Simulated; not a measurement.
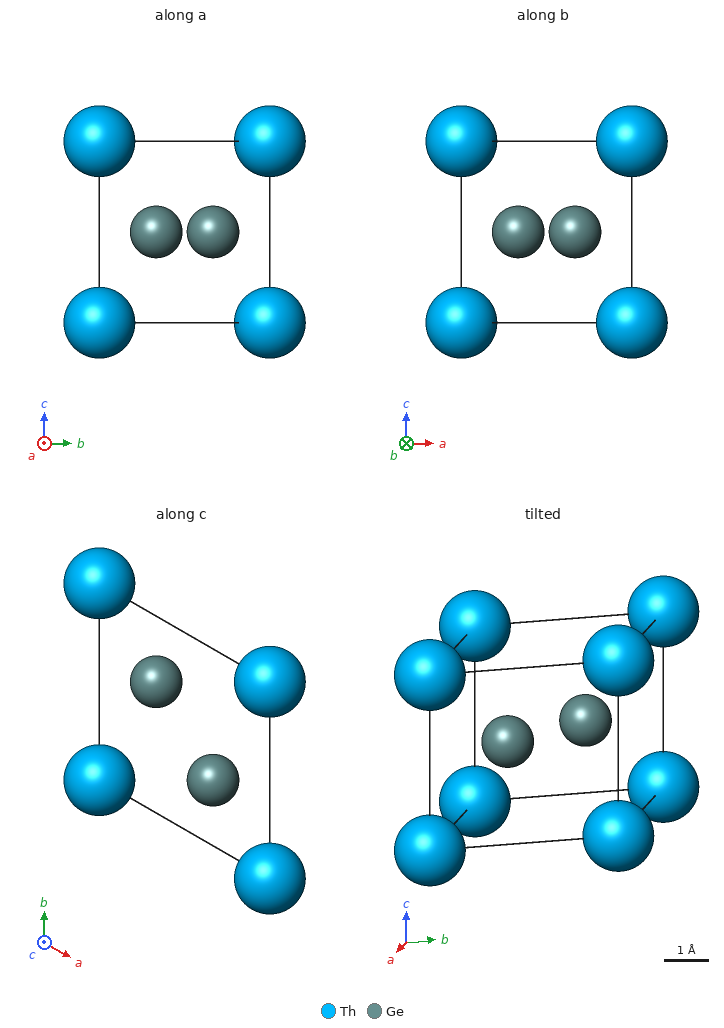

Spheres-only model, viewed along the a axis, along the b axis, along the c axis and slightly off an axis. The lines enclose the conventional unit cell; boundary atoms appear with their images.

Lattice parameters: a = 4.511 Å, b = 4.511 Å, c = 4.158 Å, α = 90.00°, β = 90.00°, γ = 120.00°. Put a along x and b in the xy plane.

From the views, write a POSCAR file.

```
Th Ge
1.0
     4.511    0.000    0.000
    -2.255    3.906    0.000
     0.000    0.000    4.158
Th Ge
1 2
Direct
  0.0000 0.0000 0.0000
  0.3333 0.6667 0.5000
  0.6667 0.3333 0.5000
```

It goes back to a structure type filled with these elements by a generator (whether the compound takes this form wasn't checked). It was relaxed with DFT PBEsol, scalar-relativistic, plane waves, PAW under a constraint or pressure on the cell, so some stress remains.

At this level of theory the cell isn't at rest (stretched, at -7 GPa), so its distances can differ from those at equilibrium, the more so the softer the solid.

Cost: a run of the PBEsol fixed-volume relaxation behind this (3 atoms in its input) took 7.5 s (wall time) on 4 threads of Arm Neoverse N1, with a peak memory of 0.43 GiB. The host was shared with other jobs. The program was a development build.
